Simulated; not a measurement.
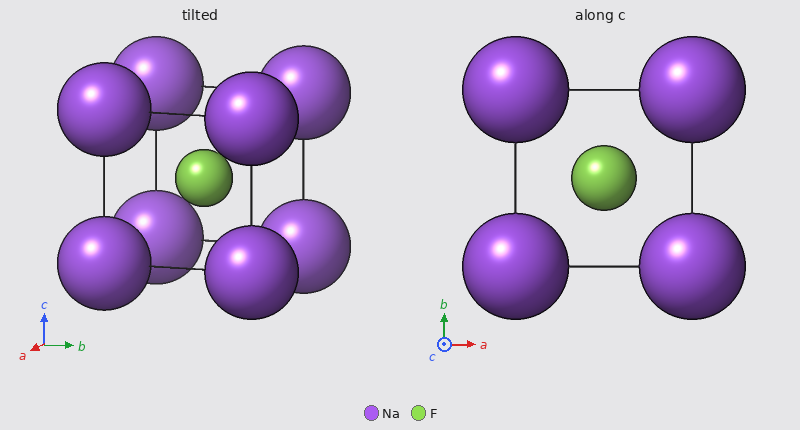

We look at a spheres-only model of the crystal slightly off an axis and along the c axis. The frame is the conventional unit cell; atoms at its boundary are shown with their periodic copies.

NaF, caesium chloride (CsCl, B2) type, space group Pm-3m (No. 221), a = 2.793 Å, b = 2.793 Å, c = 2.793 Å, α = 90.00°, β = 90.00°, γ = 90.00°. The structure was taken from a structure type filled with these elements by a generator (whether the compound takes this form wasn't checked). Earlier steps of the study may have refined or changed the cell and positions. An electronic-structure calculation with the program was run on it.

This one geometry was computed with an electronic-structure code (DFT, plane waves, PAW) at six levels of theory: PBE, LDA, PBE0, r2SCAN, r2SCAN0 and Hartree-Fock. It was relaxed beforehand with r2SCAN.

> Which level gives the highest pressure at this volume, and what does that say about its equilibrium volume?

Highest: PBE (4.4 GPa), which points to the largest equilibrium volume. Lowest, with the smallest volume: LDA (-3.5 GPa). Levels within 0.5 GPa of each other can't be told apart.

> How does the band gap change with the level of theory?

LDA: a gap of 5.80 eV, indirect; PBE: a gap of 6.13 eV, indirect; r2SCAN: a gap of 7.06 eV, indirect; PBE0: a gap of 9.10 eV, indirect; r2SCAN0: a gap of 9.70 eV, indirect; Hartree-Fock: a gap of 18.50 eV, indirect.

> Collect the results in a table.

| level | cutoff (eV) | k-mesh of the run's cell | gap (eV) | pressure (GPa) |
| --- | --- | --- | --- | --- |
| PBE | 420 | 10×10×10 | 6.13 | 4.4 |
| LDA | 420 | 10×10×10 | 5.80 | -3.5 |
| PBE0 | 420 | 6×6×6 | 9.10 | 1.7 |
| r2SCAN | 500 | 10×10×10 | 7.06 | 0.0 |
| r2SCAN0 | 500 | 6×6×6 | 9.70 | -1.3 |
| Hartree-Fock | 420 | 6×6×6 | 18.50 | 1.1 |

Gaps are taken on the k-mesh, the band path or extra points of each run.

Timing: 6 timed runs behind this (inputs of 2 atoms) took 3.9 to 71 s of wall time each (median 23 s), on 2 threads of Intel Xeon at 2.5 GHz (Skylake/Cascade Lake). For example: LDA single point, 3.9 s; PBE band structure, 4.2 s; r2SCAN single point, 8.8 s; r2SCAN0 single point, 49 s; PBE0 single point, 71 s. Launch command: `dft run input.yaml --threads 2 --pin off --max-ram 2211MiB --backend cpu --events-out ev --progress --plain --runs-dir out`. This isn't a like-for-like benchmark. The hosts were shared, so the times are rough. The program was a development build.
